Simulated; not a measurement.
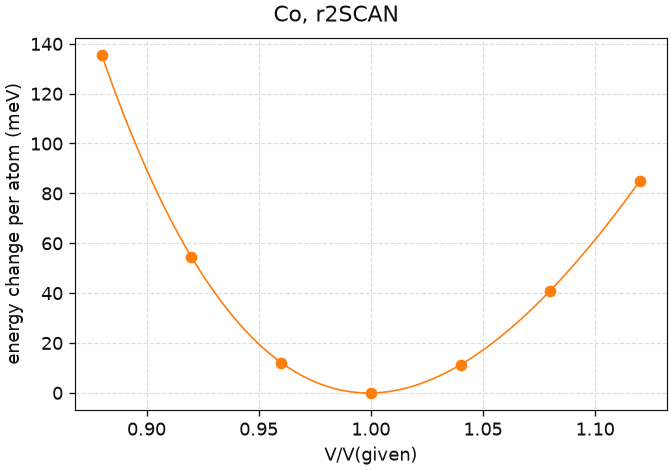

The figure shows the energy change per atom against V/V(given) for Co, space group P6/mmm (No. 191).

Starting cell:
```yaml
crystal:
  lattice:
    - [3.93898, 0.00000, 0.00000]
    - [-1.96949, 3.41126, 0.00000]
    - [0.00000, 0.00000, 2.40990]
  atoms:
    - { symbol: Co, position: [0.00000, 0.00000, 0.00000] }
    - { symbol: Co, position: [0.33333, 0.66667, 0.50000] }
    - { symbol: Co, position: [0.66667, 0.33333, 0.50000] }
```

Computed with an electronic-structure code: plane-wave DFT, scalar-relativistic PAW made under PBE with cores redone for the functional, no dispersion; the given relaxed cell is scaled uniformly, energy at zero smearing counts from the unscaled cell, pressure at the given Fermi-Dirac smearing is positive in compression. Level: r2SCAN, spin-polarised. The state reached is ferromagnetic.

wave cutoff 500 eV; smearing width 0.05 eV; k mesh 10×10×15.

V(given) is 10.79 Å³/atom.

From this curve and the settings, what does the calculation give for the pressure and largest site moment at the same points?

The pressure falls from 38.41 GPa at V/V(given) 0.88 to −18.68 GPa at 1.12, and changes sign near 1.00. The largest site moment rises from 1.83 μB at V/V(given) 0.88 to 2.03 μB at 1.12.

| V/V(given) | pressure (GPa) | largest site moment (μB) |
| --- | --- | --- |
| 0.88 | 38.41 | 1.83 |
| 0.92 | 22.49 | 1.87 |
| 0.96 | 9.80 | 1.90 |
| 1.00 | 0.01 | 1.93 |
| 1.04 | −7.64 | 1.97 |
| 1.08 | −13.75 | 2.00 |
| 1.12 | −18.68 | 2.03 |

Note: search for a lower magnetic state is off.

Timing: 7 timed runs behind this (r2SCAN equation of state; inputs of 3 atoms) took 76 s to 2.1 min of wall time each (median 1.8 min), on one thread of Intel Xeon Platinum 8259CL (Skylake/Cascade Lake). Launch command: `dft run input.yaml --threads 1 --pin off --max-ram 3584MiB --backend cpu --events-out ev --progress --plain --runs-dir out`. The hosts were shared, so the times are rough. The program was a development build.
